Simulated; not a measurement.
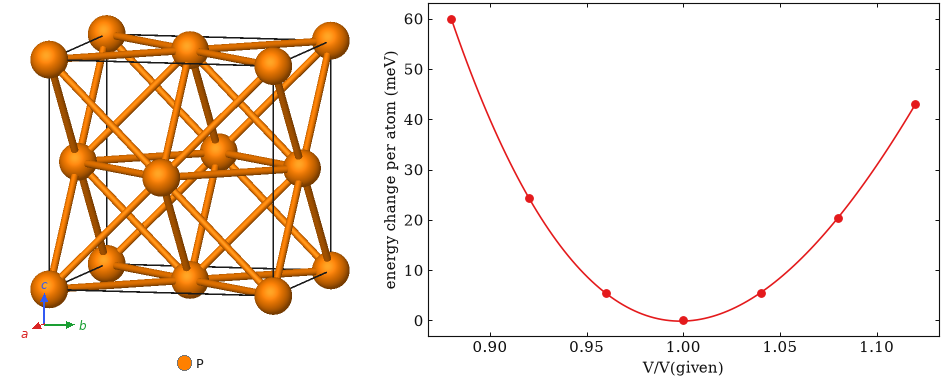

The plot gives the computed energy change per atom against V/V(given) for P, space group Fm-3m (No. 225). The conventional cell is drawn beside the plot.

The given structure:
```yaml
crystal:
  lattice:
    - [0.00000, 2.03169, 2.03169]
    - [2.03169, 0.00000, 2.03169]
    - [2.03169, 2.03169, 0.00000]
  atoms:
    - { symbol: P, position: [0.00000, 0.00000, 0.00000] }
```

Calculation: plane-wave DFT, scalar-relativistic PAW made under PBE with cores redone for the functional, no dispersion; the given relaxed cell is scaled uniformly, energy at zero smearing counts from the unscaled cell, pressure at the given Fermi-Dirac smearing is positive in compression. Level: BLYP, no spin polarisation.

```csv
setting,value
wave cutoff,420 eV
smearing width,0.1 eV
k mesh,15×15×15
```

V(given) is 16.77 Å³/atom.

This calculation gives: equilibrium volume 16.75 Å³/atom and bulk modulus 66.9 GPa.

Now the level changes from BLYP to RPBE, each curve being scaled from that level's own relaxed cell. The second calculation uses k mesh 16×16×16. Predict the effect.

The equilibrium volume falls from 16.75 to 14.83 Å³/atom (−11 %) and the bulk modulus rises from 66.9 to 90.9 GPa (+36 %).

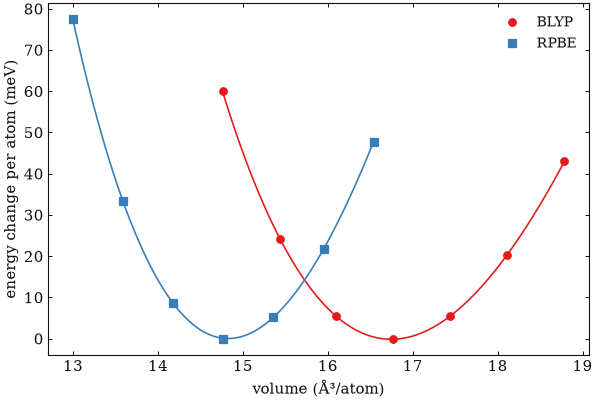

The two results together.

V0 and the bulk modulus come from third-order Birch–Murnaghan fits.

Wall-clock times: BLYP equation of state (7 runs), 0.56 to 0.89 s each on 2 threads of Intel Xeon Platinum 8488C (Sapphire Rapids); RPBE equation of state (7 runs), 0.9 to 1.4 s each on 2 threads (processor not recorded). This isn't a like-for-like benchmark. Some hosts were shared, and the program was a development build.
